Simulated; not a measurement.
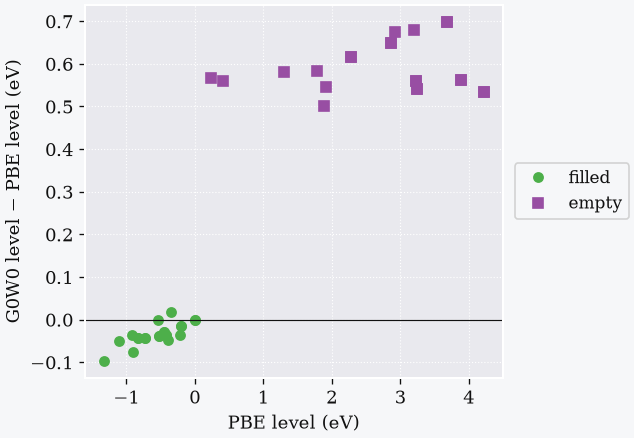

Change of each level from PBE to G0W0 against its PBE energy, both sets counted from their own valence top.

System: CdSe, space group P6_3/mmc (No. 194), 4 atoms in the cell, relaxed with r2SCAN; a = 4.602 Å, c = 6.002 Å (hexagonal axes). Starting point: PBE, built-in PAW set, no spin polarisation, no spin-orbit coupling, 6×6×2 k mesh, 420 eV cutoff, fixed occupations. Many-body step: G0W0 with empty bands 178, screening cutoff 80 eV and frequency treatment contour deformation.

> By how much does the gap open?

Over the k points that were corrected, the smallest gap goes from 0.24 eV in PBE (H to Γ) to 0.80 eV in G0W0 (H to Γ), a change of +0.56 eV.

> Is the correction a rigid shift of the empty levels?

Counted from the valence top, the lowest empty level moves by +0.56 eV at Γ, +0.50 eV at M and +0.53 eV at H; over the 11 points that were corrected the shifts run from +0.50 to +0.70 eV: a spread of 0.20 eV on a mean of 0.58 eV, so one scissor shift describes this level only roughly. Only two empty levels a point were corrected, so a higher one could drop under them.

> What are the quasiparticle weights at the band edges?

The quasiparticle weight (renormalisation factor) lies between 0.70 and 0.76 for the top filled and first empty levels.

| k point | PBE direct gap (eV) | G0W0 direct gap (eV) |
| --- | --- | --- |
| Γ | 0.45 | 1.05 |
| M | 3.00 | 3.55 |
| H | 4.22 | 4.75 |

The k mesh is coarse (spacing up to 0.52 Å⁻¹), so the values aren't converged. The filled d shell of Cd makes GW gaps converge slowly, so they lie under their value at the basis limit. The GW screening of so narrow a gap isn't settled on this k mesh. Spin-orbit coupling is left out, which matters for Se. The usual form of CdSe is wurtzite or zincblende. Bands, cutoffs and mesh are finite, so these values aren't at the basis limit.

The run behind this (4 atoms in its input) took 4.8 min on 2 threads of Intel Xeon at 2.5 GHz (Skylake/Cascade Lake), with a peak memory of 0.59 GiB. Command: `dft run input.yaml --threads 2 --pin off --max-ram 3686MiB --backend cpu --events-out ev --progress --plain --runs-dir out`. The host was shared, so the time is rough. The program was a development build.
